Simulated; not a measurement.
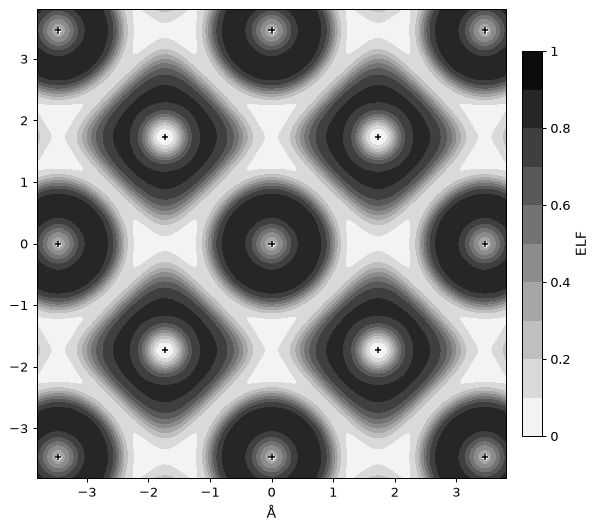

The electron localisation function on a plane through atoms (crosses mark nuclei in the plane).

The calculation used DFT, PBE, plane waves, PAW.

Candidates:
A. YN, a = 3.46 Å, b = 3.46 Å, c = 4.75 Å, α = 90.00°, β = 90.00°, γ = 90.00°. Space group I4/mmm; started from the rocksalt prototype, which need not be the ambient phase; changed on purpose from its base cell (uniaxial z strain -3.0%); computed pressure about 7 GPa in this cell.
B. AlN, a = 3.09 Å, b = 3.09 Å, c = 4.41 Å, α = 90.00°, β = 90.00°, γ = 90.00°. Space group I-4m2; started from the zincblende prototype, which need not be the ambient phase; changed on purpose from its base cell (uniaxial z strain +1.0%); computed pressure about 3 GPa in this cell.
C. GaN, a = 3.18 Å, b = 3.18 Å, c = 4.45 Å, α = 90.00°, β = 90.00°, γ = 90.00°. Space group I-4m2; started from the zincblende prototype, which need not be the ambient phase; changed on purpose from its base cell (uniaxial z strain -1.0%); computed pressure about 8 GPa in this cell.

Question: Which system is this?

Answer: Candidate A: YN on the (001) plane of the conventional cell, which holds Y and N. Y–N (2.45 Å): the ELF peaks at about 0.80 in the valence shell of N, 0.7 Å from its nucleus, and drops to about 0.15 between the two atoms; an ionic contact with no shared pair.

Run times: 3 timed runs behind this (PBE single point; inputs of 2 atoms) took 1.1 to 1.4 s of wall time each, on 2 threads of AMD EPYC 7R13 (Zen 3). Launch command of the longest: `dft run input.yaml --threads 2 --pin off --max-ram 20275MiB --backend cpu --events-out ev --progress --plain --runs-dir out`. The hosts were shared, so the times are rough. The program was a development build.
